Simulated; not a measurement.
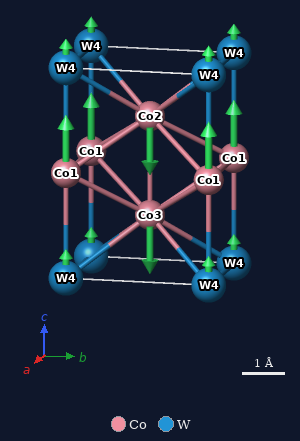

One vibrational mode of solid Co3W (a generated structure) at the zone centre. The green arrows are the displacements of the atoms (eigenvector over the root of the mass), of arbitrary overall length and sign. The picture is a ball-and-stick view of the cell of the calculation, seen slightly off an axis.

The calculation used an electronic-structure code, DFT PBE, scalar-relativistic, plane waves, PAW.

Input
```yaml
crystal:
  lattice:
    - [2.6269932379, 0.0, 0.0]
    - [0.0, 3.5196623083, 0.0]
    - [0.0, 0.0, 5.1603745765]
  atoms:
    - { symbol: Co, position: [0.0, 0.0, 0.5], spin: 1.6 }
    - { symbol: Co, position: [0.5, 0.5, 0.7350945338], spin: 0.61 }
    - { symbol: Co, position: [0.5, 0.5, 0.2649054662], spin: 0.61 }
    - { symbol: W, position: [0.0, 0.0, 0.0] }
basis:
  ecutwfc: 420
kpoints:
  mp_grid: { grid: [20, 14, 10] }
hamiltonian:
  xc: pbe
scf:
  occupations: { method: gaussian, width: 0.2 }
output:
  eigenvalues: true
  populations: true
magnetization:
  spin_polarized: true
phonons:
  method: dfpt
  eigenvectors: true
```

Run as
```bash
dft run input.yaml --threads 4 --pin off --max-ram 8192MiB --backend cpu --events-out ev --progress --plain --runs-dir out
```

The frequencies depend somewhat on the k-mesh and the smearing.

**What mode is this, and where does it lie in the spectrum?**

This is the B₁u mode at 20.4 meV, optical level 3 of 9, counted from below, infrared-active by symmetry. The Co (2t) sublattice moves against the Co (1c) and W sublattices, along c; the kinetic energy is shared as Co 90 %, W 10 %. In this calculation the crystal has no gap, so free carriers would screen its infrared response.

Run time: the PBE phonon run behind this took 7.2 min of wall time on 4 threads of Intel Xeon 6975P-C (Granite Rapids), with a peak memory of 4.8 GiB. The host was shared, and the program was a development build.
